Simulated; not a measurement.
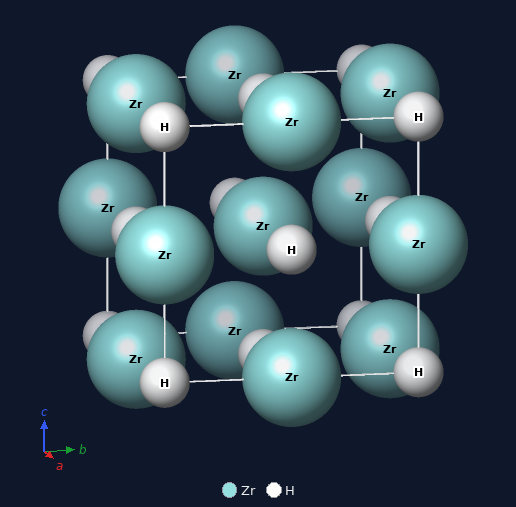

A spheres-only rendering, viewed slightly off an axis. The parallelepiped is the conventional unit cell.

ZrH, rock salt (NaCl type), space group Fm-3m (No. 225), a = 4.596 Å, b = 4.596 Å, c = 4.596 Å, α = 90.00°, β = 90.00°, γ = 90.00°. The structure comes from a structure type filled with these elements by a generator (whether the compound takes this form wasn't checked). Earlier steps of the study, as a rule a relaxation of our own, may have changed the cell and positions, so they can lie some per cent off the listed ones. An electronic-structure calculation with the program was run on it.

This one geometry was computed with an electronic-structure code (DFT, plane waves, PAW) at three levels of theory: r2SCAN, LDA and PBE.

**Which level gives the highest pressure at this volume, and what does that say about its equilibrium volume?**

Highest: r2SCAN (-0.5 GPa) and PBE (0.0 GPa), which points to the largest equilibrium volume. Lowest, with the smallest volume: LDA (-6.8 GPa). Levels within 0.5 GPa of each other can't be told apart.

**How does the band gap change with the level of theory?**

All levels give a metal.

**Collect the results in a table.**

| level | cutoff (eV) | k-mesh of the run's cell | gap (eV) | pressure (GPa) |
| --- | --- | --- | --- | --- |
| r2SCAN | 500 | 20×20×20 | metal | -0.5 |
| LDA | 420 | 20×20×20 | metal | -6.8 |
| PBE | 420 | 20×20×20 | metal | 0.0 |

Gaps are taken on the k-mesh or band path of each run.

Wall times with 2 atoms in the input: PBE single point, 18 s; LDA single point, 20 s; r2SCAN single point, 34 s. They ran on one thread of Arm Neoverse V1. Launch command: `dft run input.yaml --threads 1 --pin off --max-ram 2560MiB --backend cpu --events-out ev --progress --plain --runs-dir out`. Each time covers all that its run computed. The hosts were shared, so the times are rough. The program was a development build.
